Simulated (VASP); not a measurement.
## Geometry relaxation of AlGaN2 (part 2 of 3)

The same run, continued: AlGaN2 (I-42d, 8 atoms in the cell); Kohn-Sham DFT of a periodic cell, PBE, VASP PAW PBE potentials, recommended, no spin polarisation (VASP 6.6.1); cutoff 520 eV, 4×4×4 k-mesh, Gaussian smearing of 0.15 eV. The structure was built on a prototype by a generator; it need not be a known phase.

Geometry of the input (Å; fractional positions):
```
-2.2719  2.2719  4.5336
2.2719  -2.2719  4.5336
2.2719  2.2719  -4.5336
Al 0.0000  0.0000  0.0000
Al 0.7500  0.2500  0.5000
Ga 0.2500  0.7500  0.5000
Ga 0.5000  0.5000  0.0000
N  0.3750  0.8850  0.0100
N  0.8750  0.3650  0.9900
N  0.6350  0.6250  0.5100
N  0.1150  0.1250  0.4900
```

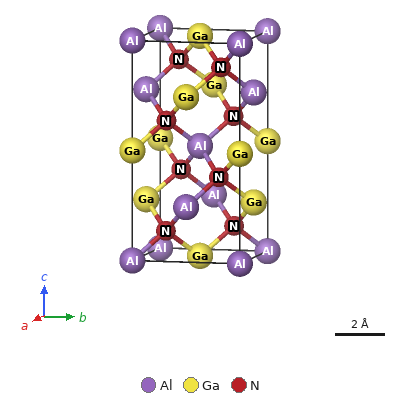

Figure 1. The structure as given in the input (ball-and-stick view of the cell 2 times as large as that of the calculation, set on its symmetry axes, seen slightly off an axis).

### Parts of OUTCAR, continued
```
   k-points           NKPTS =     13   k-points in BZ     NKDIM =     13   number of bands    NBANDS=     31
   number of dos      NEDOS =    301   number of ions     NIONS =      8
   total plane-waves  NPLWV =  32768
   dimension x,y,z NGX =    32 NGY =   32 NGZ =   32
   dimension x,y,z NGXF=    64 NGYF=   64 NGZF=   64
   ions per type =               2   2   4
   NGX,Y,Z   is equivalent  to a cutoff of   9.57,  9.57,  9.57 a.u.
   NGXF,Y,Z  is equivalent  to a cutoff of  19.15, 19.15, 19.15 a.u.
 SYSTEM =  unknown system
   PREC   = normal    normal or accurate (medium, high low for compatibility)
   ISTART =      0    job   : 0-new  1-cont  2-samecut
   ICHARG =      2    charge: 1-file 2-atom 10-const
   ISPIN  =      1    spin polarized calculation?
   LNONCOLLINEAR =      F non collinear calculations
   LSORBIT =      F    spin-orbit coupling
   LASPH  =      T    aspherical Exc in radial PAW
   ENCUT  =  520.0 eV  38.22 Ry    6.18 a.u.  10.33 10.33 10.33*2*pi/ulx,y,z
   NELM   =     60;   NELMIN=  2; NELMDL= -5     # of ELM steps
   EDIFF  = 0.1E-03   stopping-criterion for ELM
   LREAL  =      F    real-space projection
   EDIFFG = -.8E-01   stopping-criterion for IOM
   NSW    =     24    number of steps for IOM
   IBRION =      2    ionic relax: 0-MD 1-quasi-New 2-CG
   NFREE  =      1    steps in history (QN), initial steepest desc. (CG)
   ISIF   =      3    stress and relaxation
   ISYM   =      2    0-nonsym 1-usesym 2-fastsym
   POTIM  = 0.5000    time-step for ionic-motion
   TEBEG  =    0.0;   TEEND  =   0.0 temperature during run
   PSTRESS=    0.0 pullay stress
   NELECT =      52.0000    total number of electrons
   NUPDOWN=      -1.0000    fix difference up-down
   EMIN   =  10.00;   EMAX   =-10.00  energy-range for DOS
   EFERMI =   0.00;   METHOD = LEGACY
   ISMEAR =     0;   SIGMA  =   0.15  broadening in eV -4-tet -1-fermi 0-gaus
   EFERMI_NEDOS =   21; number of points for ismear=-14 and -15
   IALGO  =     68    algorithm
   IMIX   =      4    mixing-type and parameters
     AMIX     =   0.40;   BMIX     =  1.00
     AMIX_MAG =   1.60;   BMIX_MAG =  1.00
  volume/ion in A,a.u.               =      11.70        78.96
  Fermi-wavevector in a.u.,A,eV,Ry     =   1.345811  2.543214 24.642962  1.811207
  Thomas-Fermi vector in A             =   2.473694
   LORBIT       =      0    0 simple, 1 ext, 2 COOP (PROOUT), +10 PAW based schemes
   GGA     = PE    functional components
   LHFCALC =     F    Hartree Fock is set to
   AEXX    =    0.0000 exact exchange contribution
   IVDW    =     0    specifies the selected vdW correction
   LEPSILON=     F    determine dielectric tensor
   LRPA    =     F    only Hartree local field effects (RPA)
 conjugate gradient relaxation of ions
 non-spin polarized calculation
 RMM-DIIS sequential band-by-band and
 Gauss-broadening in eV      SIGMA  =   0.15
  energy-cutoff  :      520.00
  volume of cell :       93.60
 maximum number of plane-waves:      2537
   NGX = 21   NGY = 21   NGZ = 21

--------------------------------------- Ionic step        1  -------------------------------------------

 number of electron      52.0000054 magnetization

 Free energy of the ion-electron system (eV)
  ---------------------------------------------------
  ext. energy  EPLUGINS =         0.00000000
  ---------------------------------------------------
  free energy    TOTEN  =       -53.89476213 eV

  energy without entropy =      -53.89476213  energy(sigma->0) =      -53.89476213

------------------------ aborting loop because EDIFF is reached ----------------------------------------

  FORCE on cell =-STRESS in cart. coord.  units (eV):
  Direction    XX          YY          ZZ          XY          YZ          ZX
  --------------------------------------------------------------------------------------
  -------------------------------------------------------------------------------------
  Total       -4.3716391     -4.3716391     -4.1619102      0.0000000      0.0000000      0.0000000
  in kB      -74.8305665    -74.8305665    -71.2405792      0.0000000      0.0000000      0.0000000
  external PRESSURE =     -73.6339041 kB  Pullay stress =       0.0000000 kB

 VOLUME and BASIS-vectors are now :
 -----------------------------------------------------------------------------
  energy-cutoff  :      520.00
  volume of cell :       93.60
      direct lattice vectors                 reciprocal lattice vectors
    -2.271887920  2.271887920  4.533588010     0.000000000  0.220081279  0.110287922
     2.271887920 -2.271887920  4.533588010     0.220081279  0.000000000  0.110287922
     2.271887920  2.271887920 -4.533588010     0.220081279  0.220081279  0.000000000

 POSITION                                       TOTAL-FORCE (eV/Angst)
 -----------------------------------------------------------------------------------
      0.00000      0.00000      0.00000         0.000000      0.000000      0.000000
      0.00000      2.27189      2.26679         0.000000      0.000000     -0.000000
      2.27189      0.00000      2.26679        -0.000000      0.000000      0.000000
      0.00000      0.00000      4.53359        -0.000000      0.000000     -0.000000
      1.18138     -1.13594      5.66699         0.317765      0.000000     -0.000000
      1.09051      3.40783      1.13340        -0.317765      0.000000      0.000000
      1.13594      1.18138      3.40019         0.000000      0.317765     -0.000000
      1.13594      1.09051     -1.13340         0.000000     -0.317765      0.000000
 -----------------------------------------------------------------------------------
    total drift:                               -0.000047     -0.000047      0.000008

  FREE ENERGIE OF THE ION-ELECTRON SYSTEM (eV)
  ---------------------------------------------------
  free  energy   TOTEN  =       -53.8947621318 eV

  energy  without entropy=      -53.8947621318  energy(sigma->0) =      -53.89476213

--------------------------------------- Ionic step        2  -------------------------------------------

 number of electron      51.9999964 magnetization

------------------------ aborting loop because EDIFF is reached ----------------------------------------

  FORCE on cell =-STRESS in cart. coord.  units (eV):
  Direction    XX          YY          ZZ          XY          YZ          ZX
  --------------------------------------------------------------------------------------
  -------------------------------------------------------------------------------------
  Total        3.6140769      3.6140769      3.7576778      0.0000000      0.0000000      0.0000000
  in kB       66.9385629     66.9385629     69.5982853      0.0000000      0.0000000      0.0000000
  external PRESSURE =      67.8251370 kB  Pullay stress =       0.0000000 kB

 VOLUME and BASIS-vectors are now :
 -----------------------------------------------------------------------------
  energy-cutoff  :      520.00
  volume of cell :       86.50
      direct lattice vectors                 reciprocal lattice vectors
    -2.211995425  2.211995425  4.419805381     0.000000000  0.226040251  0.113127153
     2.211995425 -2.211995425  4.419805381     0.226040251  0.000000000  0.113127153
     2.211995425  2.211995425 -4.419805381     0.226040251  0.226040251  0.000000000

 POSITION                                       TOTAL-FORCE (eV/Angst)
 -----------------------------------------------------------------------------------
      0.00000      0.00000      0.00000        -0.000000      0.000000      0.000000
      0.00000      2.21200      2.20990        -0.000000      0.000000     -0.000000
      2.21200      0.00000      2.20990        -0.000000      0.000000     -0.000000
      0.00000      0.00000      4.41981        -0.000000      0.000000      0.000000
      1.16516     -1.10600      5.52476         0.027648      0.000000     -0.000000
      1.04683      3.31799      1.10495        -0.027648      0.000000      0.000000
      1.10600      1.16516      3.31485        -0.000000      0.027648     -0.000000
      1.10600      1.04683     -1.10495        -0.000000     -0.027648      0.000000
 -----------------------------------------------------------------------------------
    total drift:                               -0.000049     -0.000049     -0.000043

  FREE ENERGIE OF THE ION-ELECTRON SYSTEM (eV)
  ---------------------------------------------------
  free  energy   TOTEN  =       -53.9409416807 eV

  energy  without entropy=      -53.9409416807  energy(sigma->0) =      -53.94094168

--------------------------------------- Ionic step        3  -------------------------------------------

 number of electron      51.9999981 magnetization

------------------------ aborting loop because EDIFF is reached ----------------------------------------

  FORCE on cell =-STRESS in cart. coord.  units (eV):
  Direction    XX          YY          ZZ          XY          YZ          ZX
  --------------------------------------------------------------------------------------
  -------------------------------------------------------------------------------------
  Total        0.0438332      0.0438332      0.2086769      0.0000000      0.0000000      0.0000000
  in kB        0.7852203      0.7852203      3.7382051      0.0000000      0.0000000      0.0000000
  external PRESSURE =       1.7695486 kB  Pullay stress =       0.0000000 kB

 VOLUME and BASIS-vectors are now :
 -----------------------------------------------------------------------------
  energy-cutoff  :      520.00
  volume of cell :       89.44
      direct lattice vectors                 reciprocal lattice vectors
    -2.237146628  2.237146628  4.467587161     0.000000000  0.223498985  0.111917235
     2.237146628 -2.237146628  4.467587161     0.223498985  0.000000000  0.111917235
     2.237146628  2.237146628 -4.467587161     0.223498985  0.223498985  0.000000000

 POSITION                                       TOTAL-FORCE (eV/Angst)
 -----------------------------------------------------------------------------------
      0.00000      0.00000      0.00000        -0.000000     -0.000000      0.000000
     -0.00000      2.23715      2.23379        -0.000000     -0.000000      0.000000
      2.23715     -0.00000      2.23379        -0.000000      0.000000     -0.000000
      0.00000      0.00000      4.46759        -0.000000     -0.000000      0.000000
      1.17190     -1.11857      5.58448         0.166561     -0.000000     -0.000000
      1.06525      3.35572      1.11690        -0.166561      0.000000      0.000000
      1.11857      1.17190      3.35069        -0.000000      0.166561     -0.000000
      1.11857      1.06525     -1.11690         0.000000     -0.166561      0.000000
 -----------------------------------------------------------------------------------
    total drift:                               -0.000037     -0.000037     -0.000010

  FREE ENERGIE OF THE ION-ELECTRON SYSTEM (eV)
  ---------------------------------------------------
  free  energy   TOTEN  =       -54.0002688053 eV

  energy  without entropy=      -54.0002688053  energy(sigma->0) =      -54.00026881

--------------------------------------- Ionic step        4  -------------------------------------------

 number of electron      51.9999979 magnetization

------------------------ aborting loop because EDIFF is reached ----------------------------------------

  FORCE on cell =-STRESS in cart. coord.  units (eV):
  Direction    XX          YY          ZZ          XY          YZ          ZX
  --------------------------------------------------------------------------------------
  -------------------------------------------------------------------------------------
  Total        0.3700842      0.3700842      0.5332354      0.0000000     -0.0000000      0.0000000
  in kB        6.6357095      6.6357095      9.5610536      0.0000000     -0.0000000      0.0000000
  external PRESSURE =       7.6108242 kB  Pullay stress =       0.0000000 kB

 VOLUME and BASIS-vectors are now :
 -----------------------------------------------------------------------------
  energy-cutoff  :      520.00
  volume of cell :       89.36
      direct lattice vectors                 reciprocal lattice vectors
    -2.236451802  2.236451802  4.466267143     0.000000000  0.223568422  0.111950312
     2.236451802 -2.236451802  4.466267143     0.223568422  0.000000000  0.111950312
     2.236451802  2.236451802 -4.466267143     0.223568422  0.223568422  0.000000000

 POSITION                                       TOTAL-FORCE (eV/Angst)
```

Cost: the PBE cell relaxation behind this (8 atoms in its input) took 44 s of wall time on one MPI rank of Intel Xeon 6975P-C (Granite Rapids). Launch command: `mpirun -np 1 vasp_std > vasp.out`. The host was shared with other jobs, which can slow a run.
